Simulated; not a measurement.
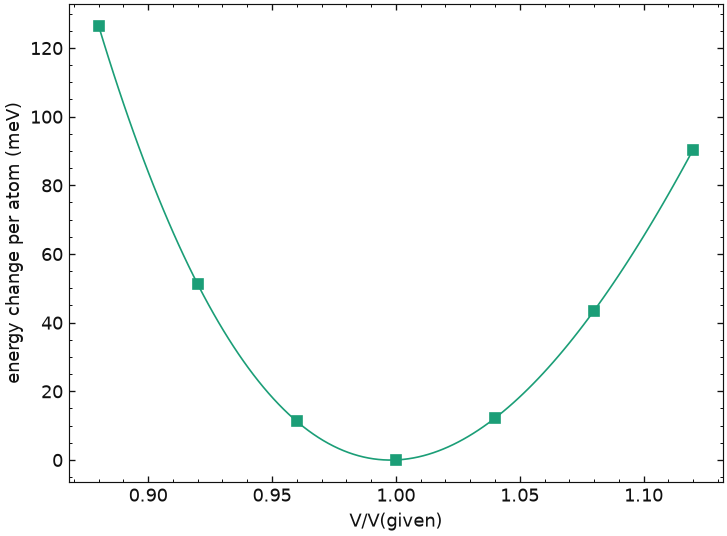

The picture above shows the energy change per atom against V/V(given).

Calculation: plane-wave DFT, scalar-relativistic PAW made under PBE with cores redone for the functional, no dispersion; the given relaxed cell is scaled uniformly, energy at zero smearing counts from the unscaled cell, pressure at the given Fermi-Dirac smearing is positive in compression. Level: RPBE, no spin polarisation.

For which of these solids was it computed?
A. Mo, Fd-3m (No. 227), 23.5 Å³/atom
B. Zn, Pm-3m (No. 221), 19.2 Å³/atom
C. La, Fd-3m (No. 227), 38.5 Å³/atom

Answer. A, Mo: energy change per atom from 0 meV to 126 meV, V0 23.45 Å³/atom, B0 100 GPa. The others give: Zn, energy change per atom from 0.00 meV to 44.91 meV, V0 19.17 Å³/atom, B0 39.2 GPa; La, energy change per atom from 0.00 meV to 79.90 meV, V0 38.27 Å³/atom, B0 38.1 GPa.

Run times: 21 timed runs behind this (RPBE equation of state) needed 0.42 to 1.4 s of wall time each (median 0.61 s), on 2 threads (processor not recorded). The program was a development build.
